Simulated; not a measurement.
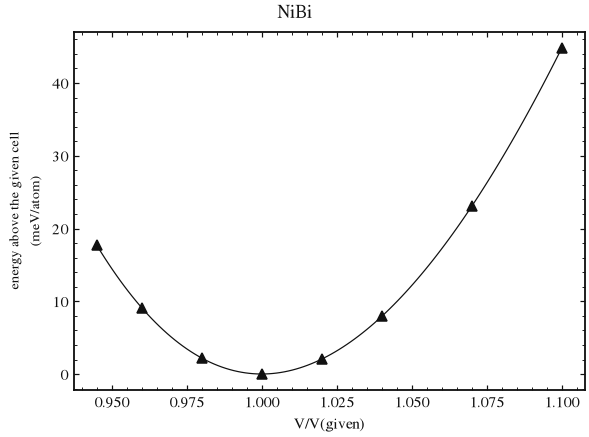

The figure shows the energy above the given cell against V/V(given) for NiBi, space group Fm-3m (No. 225) (cell built by us, not taken from a database).

The given structure:
```xyz
2
Lattice="0.0000 2.7320 2.7320 2.7320 0.0000 2.7320 2.7320 2.7320 0.0000" Properties=species:S:1:pos:R:3 pbc="T T T"
Ni    2.7320    2.7320    2.7320
Bi    0.0000    0.0000    0.0000
```

Method: plane-wave density functional theory, PAW datasets, Gaussian smearing 0.05 eV: equation of state, the given cell scaled in volume with shape and atoms relaxed at each volume (as far as symmetry leaves them free); third-order Birch-Murnaghan fit. Level: PBE, collinear spin, no spin-orbit coupling. The state reached is without moments.

- PAW set: soft_2
- wave cutoff: 420 eV
- k mesh: 12×12×12
- symmetry use: detected

V(given) is 20.39 Å³/atom.

From this curve and the settings, what does the calculation give for the pressure at the same points?

The pressure falls from 5.3 GPa at V/V(given) 0.945 to −6.4 GPa at 1.100, and changes sign near 1.000.

```json
{"V/V(given)": "0.945", "pressure (GPa)": "5.3"}
{"V/V(given)": "0.960", "pressure (GPa)": "3.7"}
{"V/V(given)": "0.980", "pressure (GPa)": "1.7"}
{"V/V(given)": "1.000", "pressure (GPa)": "0.0"}
{"V/V(given)": "1.020", "pressure (GPa)": "-1.6"}
{"V/V(given)": "1.040", "pressure (GPa)": "-3.0"}
{"V/V(given)": "1.070", "pressure (GPa)": "-4.9"}
{"V/V(given)": "1.100", "pressure (GPa)": "-6.4"}
```

Note: in some of the runs the starting moments died away.

Run times: 8 of the runs behind this (inputs of 2 atoms) took 4.5 to 16 s of wall time each (median 4.7 s), on 2 threads of Arm Neoverse V2. Launch command: `dft run input.yaml --threads 2 --pin off --max-ram 2662MiB --backend cpu --events-out ev --progress --plain --runs-dir out`. The hosts were shared, and the program was a development build.
